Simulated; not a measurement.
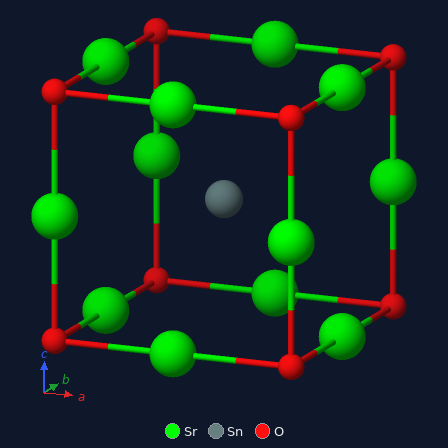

System: Sr₃SnO, space group Pm-3m (No. 221) (cell built by us, not taken from a database). The picture shows the conventional cell.

Input of the run:
```
crystal:
  lattice:
    - [5.1737685341, 0.0, 0.0]
    - [0.0, 5.1737685341, 0.0]
    - [0.0, 0.0, 5.1737685341]
  atoms:
    - { symbol: Sr, position: [0.0, 0.5, 0.0] }
    - { symbol: Sr, position: [0.0, 0.0, 0.5] }
    - { symbol: Sr, position: [0.5, 0.0, 0.0] }
    - { symbol: Sn, position: [0.5, 0.5, 0.5] }
    - { symbol: O, position: [0.0, 0.0, 0.0] }
basis:
  ecutwfc: 420
kpoints:
  mp_grid: { grid: [8, 8, 8] }
hamiltonian:
  xc: pbe
scf:
  occupations: { method: fermi_dirac, width: 0.15 }
output:
  eigenvalues: true
phonons:
  method: dfpt
  eigenvectors: true
```

Launched with:
```bash
dft run input.yaml --threads 1 --pin off --max-ram 2560MiB --backend cpu --events-out ev --progress --plain --runs-dir out
```

Method: harmonic phonon frequencies at the zone centre with atoms at rest in the given cell, without the long-range term of polar modes, the three translations left out, imaginary frequencies are negative; plane waves with PAW datasets, Γ-centred k mesh. Level: PBE, no spin polarisation.

- wave cutoff: 420 eV
- k mesh: 8×8×8
- occupations: Fermi–Dirac
- smearing width: 0.15 eV
- pressure: 0 GPa
- phonon method: linear response

Describe the result: the zone-centre optical phonon frequencies (the three acoustic modes are left out).

No frequency is imaginary, so the structure is stable to these displacements (zone-boundary modes weren't tested here). The highest mode lies at 231.5 cm⁻¹. The optical modes lie at 84.1 (×3), 85.0 (×3), 153.5 (×3), 231.5 (×3) cm⁻¹.

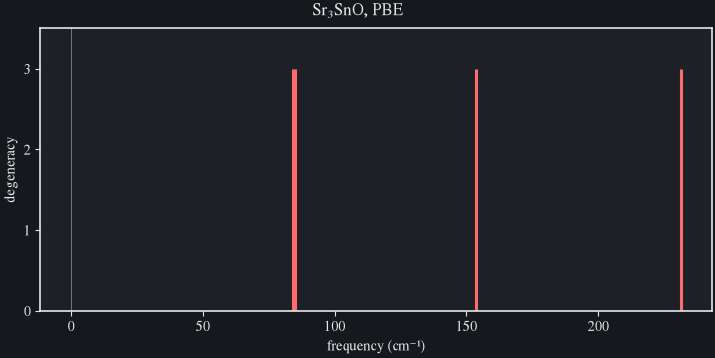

Caveats: metal sensitive to the k mesh.

The PBE phonon run behind this took 2.3 min (wall time) on one thread of Intel Xeon 6975P-C (Granite Rapids), with a peak memory of 1.7 GiB. The host was shared with other jobs. The program was a development build.
